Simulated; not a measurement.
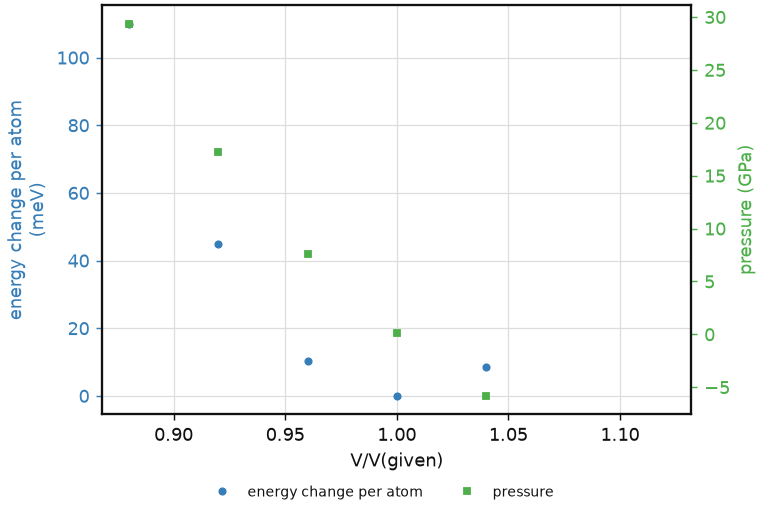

The picture above shows the energy change per atom and pressure against V/V(given) for Cu, space group Im-3m (No. 229).

Cell as given: a = 2.452 Å, b = 2.452 Å, c = 2.452 Å, α = 109.47°, β = 109.47°, γ = 109.47°; 1 atom.

Calculation: plane-wave DFT, scalar-relativistic PAW made under PBE with cores redone for the functional, no dispersion; the given relaxed cell is scaled uniformly, energy at zero smearing counts from the unscaled cell, pressure at the given Fermi-Dirac smearing is positive in compression. Level: PBEsol, no spin polarisation.

- wave cutoff: 420 eV
- smearing width: 0.1 eV
- k mesh: 17×17×17

V(given) is 11.35 Å³/atom.

The points at V/V(given) 1.08 and 1.12 are left out of the plot. What values does the calculation give there?

| V/V(given) | energy change per atom (meV) | pressure (GPa) |
| --- | --- | --- |
| 1.08 | 32 | −10.46 |
| 1.12 | 67 | −14.07 |

Time and hardware: 7 timed runs behind this (PBEsol equation of state) needed 0.76 to 1.2 s of wall time each (median 0.98 s), on 2 threads of Intel Xeon 6975P-C (Granite Rapids). The hosts were shared, so the times are rough. The program was a development build.
